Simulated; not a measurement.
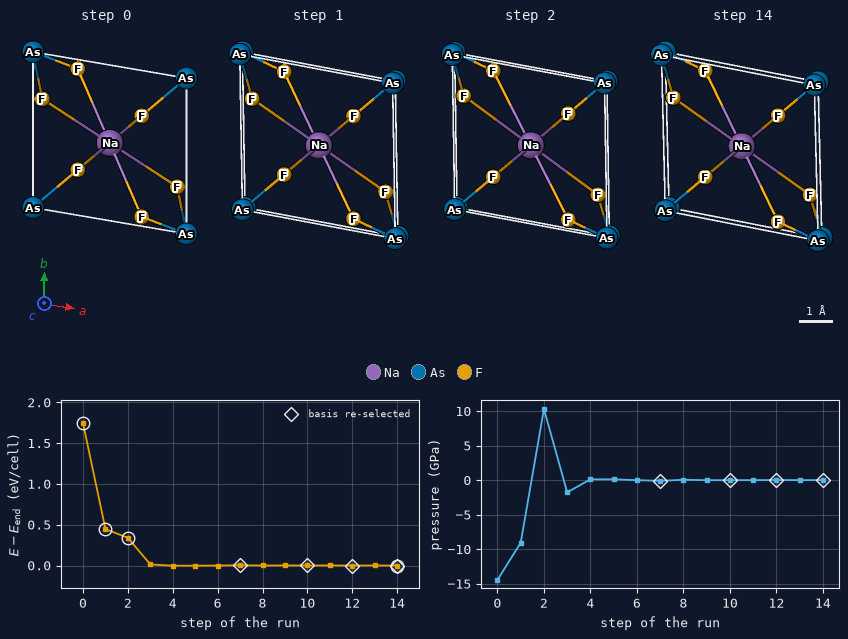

Frames of a relaxation of a crystal of NaAsF6 (built on the LaAlH6-166 type type), marked on the history of the run. The picture is a ball-and-stick view of the cell of the calculation, seen along the c axis.

These are results of an electronic-structure code, DFT, PBEsol, plane waves, PAW, not measurements. (plane-wave cutoff 420 eV; k-point mesh 4 × 4 × 4; occupations fermi dirac; smearing width 0.03 eV; no spin polarisation; cell and atoms relaxed; force threshold 0.01 eV/Å; at most 120 steps)

> Describe the path.

The largest moves relative to the cell, 0.15 Å, are those of F atoms. Na and As stay in place. The drawn cell changes as follows: a = b = c 4.787 → 4.803 Å (+0.3 %), α 98.3° → 100.6°, β 98.3° → 100.6°, γ 98.3° → 100.6°; the volume changes by −1.5 %. Some distances before and after: As–F 1.912 → 1.751 Å, F–Na 2.711 → 2.855 Å, F–Na 2.710 → 2.678 Å. Among the angles between lasting bonds that change: F–As–F 83.6° → 88.6°, F–As–F 96.4° → 91.4°, Na–F–As 96.8° → 94.4°. The space group stays R-3m (No. 166). After 10 accepted moves (14 points after the start) the energy has fallen by 1.745 eV per cell of the calculation. Largest force component: 2.1 eV/Å at the start, 0.00089 eV/Å at the end. The pressure goes from −14.43 to 0.02 GPa. At 4 points the geometry stayed and the basis and grid were re-selected for the new cell (energy shift of 3.0 meV per cell of the calculation at most each time). Energy changes below include the shifts from bases selected anew. From step 0 to 1: F atoms move most (0.10 Å), volume −1.3 %, energy −1.298 eV per cell of the calculation. From step 1 to 2: F atoms move most (0.13 Å), volume −1.0 %, energy −0.107 eV per cell of the calculation. From step 2 to 14: F atoms move most (0.06 Å), volume +0.9 %, energy −0.339 eV per cell of the calculation.

The PBEsol relaxation behind this (8 atoms in its input) needed 13 s on 4 threads of Arm Neoverse V1, with a peak memory of 0.44 GiB. The command was `dft run input.yaml --threads 4 --pin off --max-ram 4608MiB --backend cpu --events-out ev --progress --plain --runs-dir out`. The host was shared with other jobs. The program was a development build.
